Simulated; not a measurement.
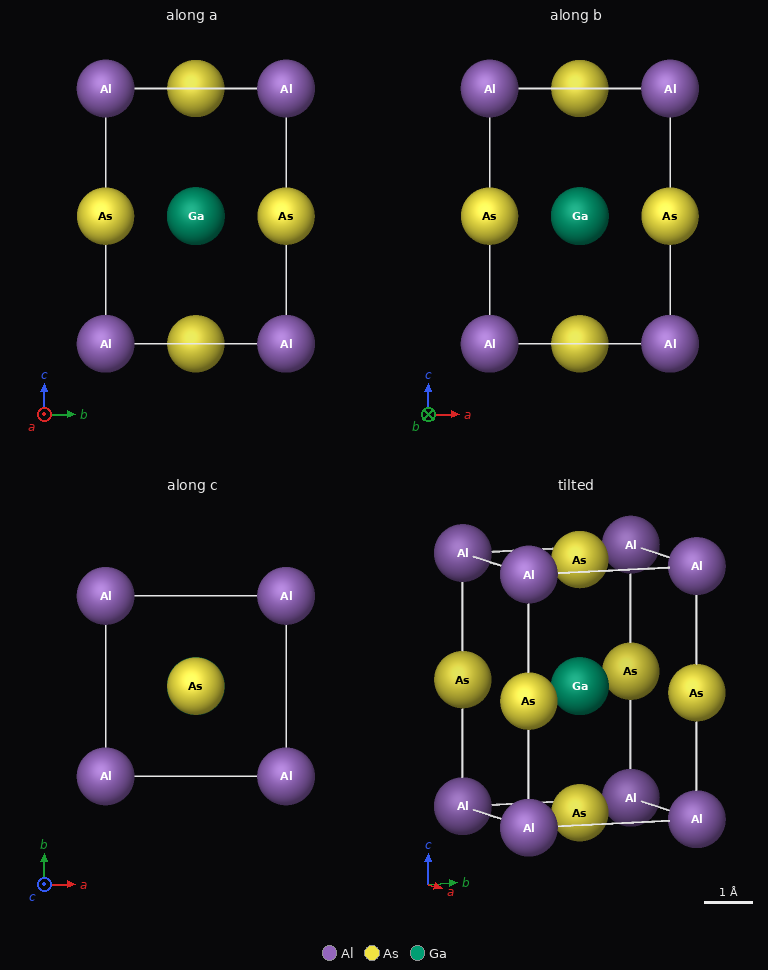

We look at a spheres-only model of the crystal along the a axis, along the b axis, along the c axis and slightly off an axis. One conventional unit cell is framed, with atoms on its boundary repeated.

Lattice parameters: a = 3.779 Å, b = 3.779 Å, c = 5.345 Å, α = 90.00°, β = 90.00°, γ = 90.00°.

**Transcribe the picture into a table of Wyckoff sites.**

Space group P4/mmm (No. 123).
| atom | site | x | y | z |
| --- | --- | --- | --- | --- |
| Al | 1a | 0.0000 | 0.0000 | 0.0000 |
| As | 1b | 0.0000 | 0.0000 | 0.5000 |
| Ga | 1d | 0.5000 | 0.5000 | 0.5000 |
| As | 1c | 0.5000 | 0.5000 | 0.0000 |

Source of the structure: a structure type filled with these elements by a generator (whether the compound takes this form wasn't checked). The picture shows the end point of a geometry optimisation with the program, DFT, PBE, plane waves, PAW.

The PBE relaxation behind this (4 atoms in its input) took 12 s on 2 threads of Arm Neoverse V1. Launch command: `dft run input.yaml --threads 2 --pin off --max-ram 2211MiB --backend cpu --events-out ev --progress --plain --runs-dir out`. The host was shared, and the program was a development build.
